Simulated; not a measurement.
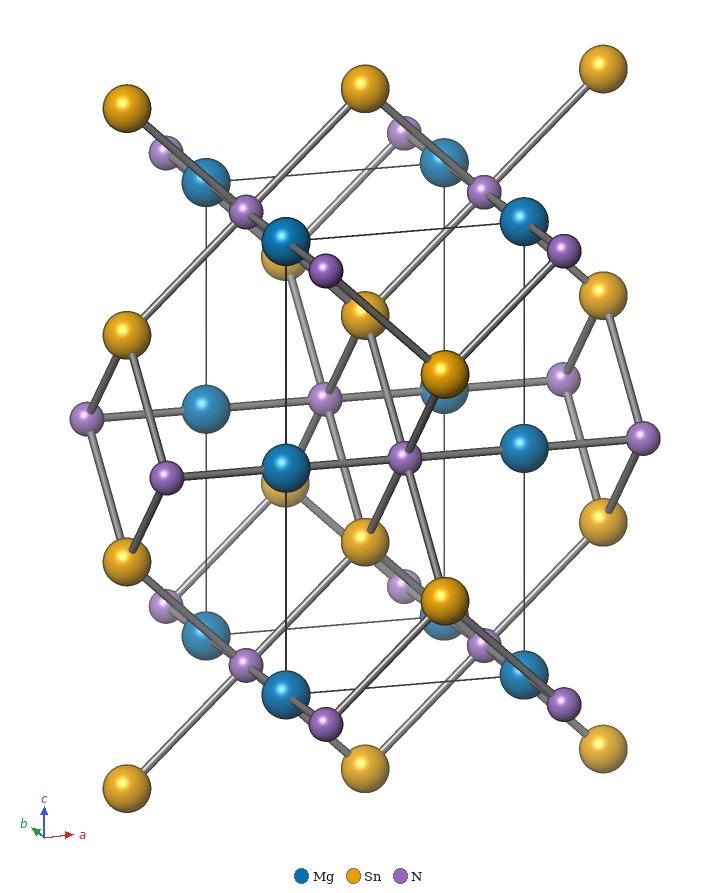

Ball-and-stick drawing of the structure, looking slightly off an axis. Atoms at the boundary of the conventional unit cell (the box) are drawn once for each face, edge or corner they touch. The first bonded neighbours in the surrounding cells are also shown. Cell: a = 3.94 Å, b = 3.94 Å, c = 7.34 Å, α = 90.00°, β = 90.00°, γ = 90.00°.

Provenance: a structure type filled with these elements by a generator (whether the compound takes this form wasn't checked). Earlier steps of the study may have refined or changed the cell and positions. A calculation with the program used it as input.

Describe the arrangement of the atoms.

Formula: MgSnN. Symmetry: P4_2/mmc (No. 131), primitive tetragonal lattice. The cell holds 6 atoms (2 Mg, 2 Sn, 2 N), Z = 2. By the bonds in the drawing, the coordination numbers are Mg 2, Sn 4 and N 6.

Setup: DFT PBE, scalar-relativistic, plane waves, PAW; a 420 eV plane-wave basis, Brillouin-zone sampling on a 10×10×6 mesh, Gaussian smearing of 0.1 eV, no spin polarisation.

Does it come out as a metal, or with a gap?

No gap: in this calculation bands cross the Fermi level.

Give the Bader charge of each element.

Mg +1.56 e; Sn +0.19 e; N -1.75 e.

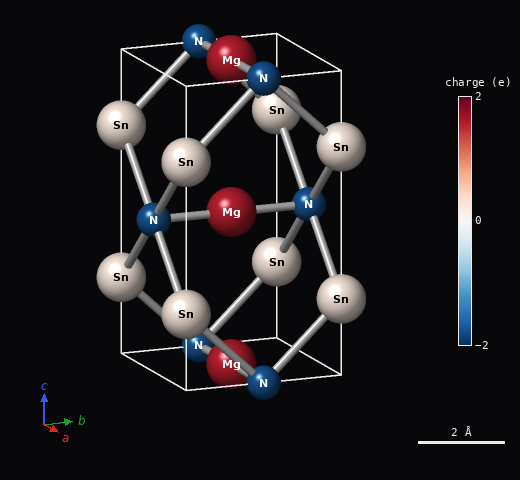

The atoms coloured by those charges. The run's cell of 6 atoms is drawn, so axes and origin can differ from the first picture.

Can this geometry be taken as optimised?

Yes. All forces vanish to within 0.01 eV/Å. The pressure is 0.0 GPa, close to zero.

Timing: the PBE single point behind this (6 atoms in its input) took 1.8 min on one thread of Arm Neoverse V2, with a peak memory of 0.68 GiB. Launch command: `dft run input.yaml --threads 1 --pin off --max-ram 2560MiB --backend cpu --events-out ev --progress --plain --runs-dir out`. The host was shared with other jobs. The program was a development build.
